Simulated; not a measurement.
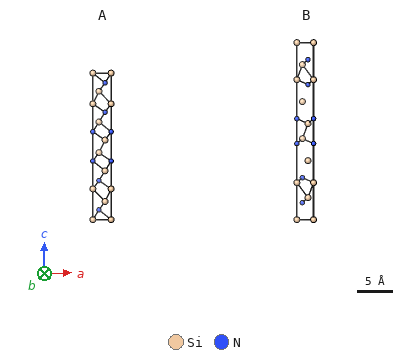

Two geometries of crystalline Si3N2 (built on the tetradymite_166 type) (coarse preliminary run), drawn at one scale. One is the start of a relaxation, the other its converged end. Style: ball-and-stick. Shown: the conventional cell (3 times the calculation's cell), along the b axis. Lengths and directions refer to the drawn axes.

Computed with DFT PBE, scalar-relativistic, plane waves, PAW. Settings: plane-wave cutoff 420 eV; k-point mesh 6 × 6 × 6; occupations gaussian; smearing width 0.1 eV; no spin polarisation; cell and atoms relaxed; force threshold 0.04 eV/Å; at most 70 steps.

**Which one is relaxed?**

Structure B is the relaxed one. Case: anti-tetradymite type (R-3m, No. 166). The energy falls by 635 meV per atom in 11 accepted moves (14 points after the start). Largest force component: 1.3 eV/Å at the start, 0.031 eV/Å at the end. The pressure goes from −14.02 to 0.11 GPa. The line search rejected the trial step at point 7 of the run, counted from 0. The SCF was repeated twice at an unchanged geometry on a basis and grid sized afresh for the cell, which shifted the energy by 12.7 meV per atom at most. The largest moves relative to the cell, 0.77 Å, are those of N atoms. By element the largest moves are N 0.77 Å, Si 0.01 Å. Cell: a = b 3.097 → 2.827 Å (−8.7 %), c 21.532 → 26.013 Å (+20.8 %). Volume +0.7 %. Near-neighbour distances that change, for instance: N–Si 2.293 → 2.990 Å, N–Si 2.171 → 1.785 Å, Si–Si 2.569 → 2.751 Å. Among the angles between lasting bonds that change: Si–Si–N 168.7° → 150.3°, Si–N–Si 91.0° → 104.7°, N–Si–N 91.0° → 104.7°. The space group stays R-3m (No. 166).

Run time: the PBE cell relaxation behind this (5 atoms in its input) took 32 s of wall time on one thread of Intel Xeon Platinum 8375C (Ice Lake), with a peak memory of 0.4 GiB. Launch command: `dft run input.yaml --threads 1 --pin off --max-ram 2560MiB --backend cpu --events-out ev --progress --plain --runs-dir out`. The host was shared, so the time is rough. The program was a development build.
